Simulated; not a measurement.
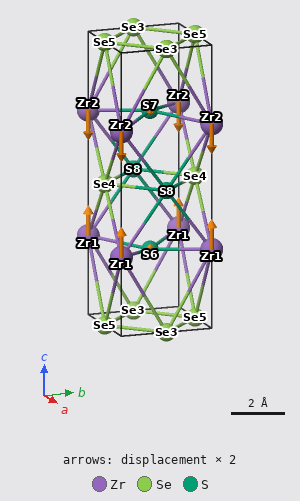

A relaxation of crystalline Zr₂Se₃S₃ (built on the La2Tl3Sn3-47 type type). The starting structure is drawn; orange arrows show the displacements (the part carried along by the change of the cell is left out), magnified 2 times.

The picture is a ball-and-stick view of the cell of the calculation, seen slightly off an axis.

Method: DFT, r2SCAN+rVV10, plane waves, PAW. Set-up: plane-wave cutoff 500 eV; k-point mesh 6 × 6 × 2; occupations fermi dirac; smearing width 0.03 eV; no spin polarisation; cell and atoms relaxed; force threshold 0.01 eV/Å; at most 120 steps.

> Atoms of which element are displaced furthest, and by how much?

Zirconium: up to 0.60 Å, against 0.11 Å for sulfur.

> What did the optimiser do to the structure, and how much energy did it gain?

The largest moves relative to the cell, 0.60 Å, are those of Zr1 and Zr2. Zr1 goes along +c. By element the largest moves are Zr 0.60 Å, S 0.11 Å. Se stays in place. The drawn cell changes as follows: a 3.680 → 3.753 Å (+2.0 %), b 3.672 → 3.546 Å (−3.4 %), c 11.147 → 12.656 Å (+13.5 %); the volume changes by +11.8 %. Some distances before and after: Zr1–Se5 3.607 → 4.534 Å, Zr1–Se3 3.605 → 4.492 Å, Zr1–S8 3.079 → 2.826 Å, Zr1–Se4 3.081 → 2.892 Å. Among the angles between lasting bonds that change: Zr1–S6–Zr1 168.6° → 146.0°, Zr1–S6–Zr1 89.3° → 82.1°, Se5–Se3–Se5 90.1° → 93.3°. The space group stays Pmmm (No. 47). The energy falls by 49.7 meV per atom in 12 accepted moves (15 points after the start). Largest force component: 0.074 eV/Å at the start, 0.0074 eV/Å at the end. The pressure goes from 2.99 to 0.02 GPa. The line search rejected the trial steps at points 1, 12 of the run, counted from 0. At 1 point the geometry stayed and the basis and grid were re-selected for the new cell (energy shift of 0.6 meV per atom at most each time). Cost: 3.5 min on 4 threads of Arm Neoverse V1, on a shared host, peak memory 1.2 GiB.
